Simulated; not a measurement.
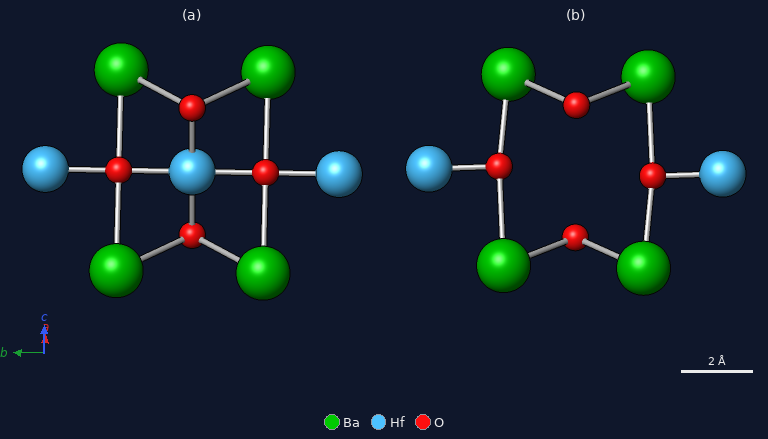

Left: perfect BaHfO3. Right: the same region with one point defect, after relaxing the atoms in a supercell of 40 sites. The picture is a ball-and-stick view of the atoms within 4.6 Å of one point, in a slice 3.4 Å thick across the line of sight, seen from a free direction.

Method: DFT, PBEsol, PAW, plane waves. Set-up: plane-wave cutoff 420 eV; k-point mesh 1 × 1 × 1; mesh shifted by (0.25, 0.25, 0.25); collinear spin. Fermi-Dirac smearing of 0.01 eV. A uniform background neutralises the charged cell. The axes drawn are those of the host's conventional cell.

What kind of defect was made?

A hafnium atom is taken out (a vacancy).

The charge state of the cell is −2.

How does the lattice respond?

Around the empty Hf site the host had 6 O at 2.08 Å; after relaxation the nearest atoms are 6 O at 2.17 to 2.19 Å. Of the host's atoms, an oxygen atom moves furthest from its site, by 0.22 Å. The cell's net moment is 2.00 μB.

Limits of the set-up: the periodic images lie only 8.3 Å apart, so the values are limited by the cell's size; the cell is charged, on a uniform background, and energies carry no finite-size correction.

The PBEsol relaxation behind this (39 atoms in its input) took 2.4 min of wall time on 7 threads of Arm Neoverse V2. Launch command: `dft run in.yaml --threads 7 --pin off --max-ram 13300MiB --runs-dir r --events-out ev --progress --plain`. The machine was shared, so the time is rough. The program was a development build.
